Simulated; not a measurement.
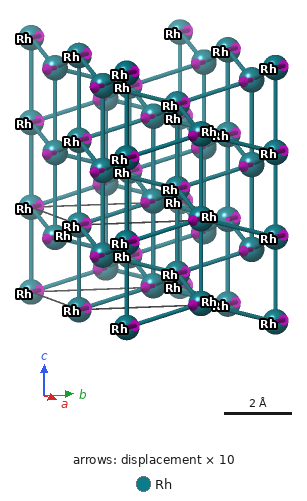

A relaxation of crystalline Rh (a generated structure, set up in I4_1/amd). The starting structure is drawn; purple arrows show the displacements (the part carried along by the change of the cell is left out), 10 times their true length.

The picture is a ball-and-stick view of the conventional cell (2 times the calculation's cell), repeated 2 × 1 × 3 with one cell outlined, seen slightly off an axis. Lengths and directions refer to the drawn axes.

Phase: beta-Sn type.

The calculation used DFT, PBE, plane waves (420 eV) with PAW, scalar-relativistic. Set-up: plane-wave cutoff 420 eV; k-point mesh 14 × 14 × 9; occupations fermi dirac; smearing width 0.1 eV; no spin polarisation; cell and atoms relaxed; force threshold 0.01 eV/Å; at most 60 steps.

> Describe the change and its energy.

The largest moves relative to the cell, 0.083 Å, are those of Rh atoms. The drawn cell changes as follows: a = b 4.729 → 5.073 Å (+7.3 %), c 2.582 → 2.687 Å (+4.0 %), α 90.0° → 74.6°, β 90.0° → 74.6°, γ 90.0° → 106.7°; the volume changes by +2.7 %. Near-neighbour distances that change, for instance: Rh–Rh 3.585 → 2.712 Å, Rh–Rh 3.057 → 2.672 Å, Rh–Rh 2.451 → 2.672 Å, Rh–Rh 2.451 → 2.585 Å. New near contacts form: Rh–Rh (3.58 → 2.71 Å). Among the angles between lasting bonds that change: Rh–Rh–Rh 94.0° → 63.3°, Rh–Rh–Rh 74.7° → 90.0°, Rh–Rh–Rh 105.3° → 90.0°. The space group (tolerance 0.01 Å) goes from I4_1/amd (No. 141) to Cmcm (No. 63). The energy falls by 408 meV per atom in 23 accepted moves (27 points after the start). Largest force component: 0.00043 eV/Å at the start, under 0.0001 eV/Å at the end. Pressure: 19.18 GPa at the start and 0.00 GPa at the end. The line search rejected the trial step at point 16 of the run, counted from 0. At 3 points the geometry stayed and the basis and grid were re-selected for the new cell (energy shift of 38.8 meV per atom at most each time).

The PBE relaxation behind this (2 atoms in its input) took 9.1 min (wall time) on one thread of Intel Xeon Platinum 8259CL (Skylake/Cascade Lake). Launch command: `dft run input.yaml --threads 1 --pin off --max-ram 3584MiB --backend cpu --events-out ev --progress --plain --runs-dir out`. The host was shared with other jobs. The program was a development build.
